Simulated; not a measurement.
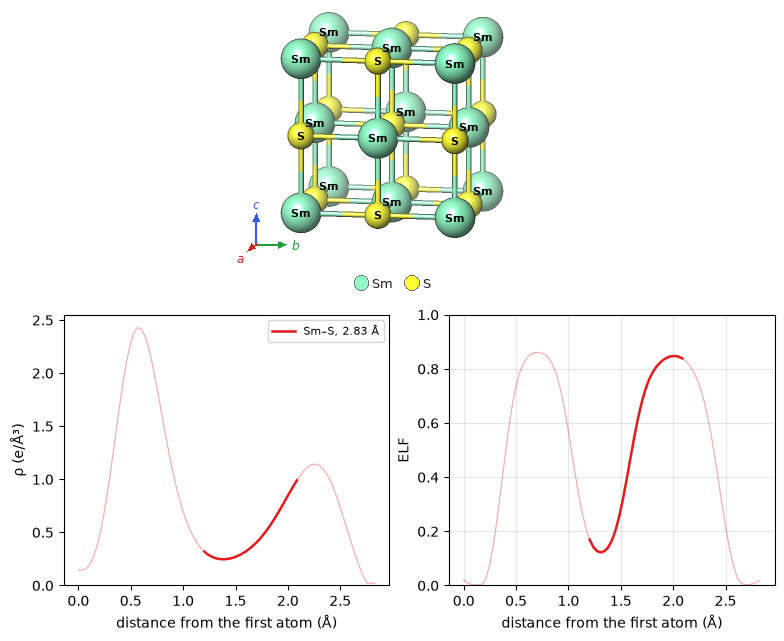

*SmS. Valence electron density and ELF along straight lines between neighbouring atoms. Thin, pale parts lie inside the atomic spheres. The structure is drawn too.*

Space group Fm-3m; a structure generated by program, which may or may not match a known phase; computed without spin polarisation; no Hubbard U on the f states and no spin–orbit coupling.

These are results of DFT PBE, scalar-relativistic, plane waves, PAW; 4f electrons in the core of a trivalent norm-conserving potential, not measurements.

Core electrons are replaced by pseudopotentials, and the valence fields are smoothed inside the atomic spheres.

Question: What can be read from the curves?

Answer: Sm–S (2.83 Å): ρ is about 0.25 e/Å³ halfway; the ELF peaks at about 0.85 in the valence shell of S, 0.8 Å from its nucleus, and drops to about 0.10 between the two atoms (no shared electron pair shows on this line).

The PBE cell relaxation behind this (2 atoms in its input) took 61 s (wall time) on one thread of Arm Neoverse N1, with a peak memory of 0.49 GiB. The host was shared, so the time is rough. The program was a development build.
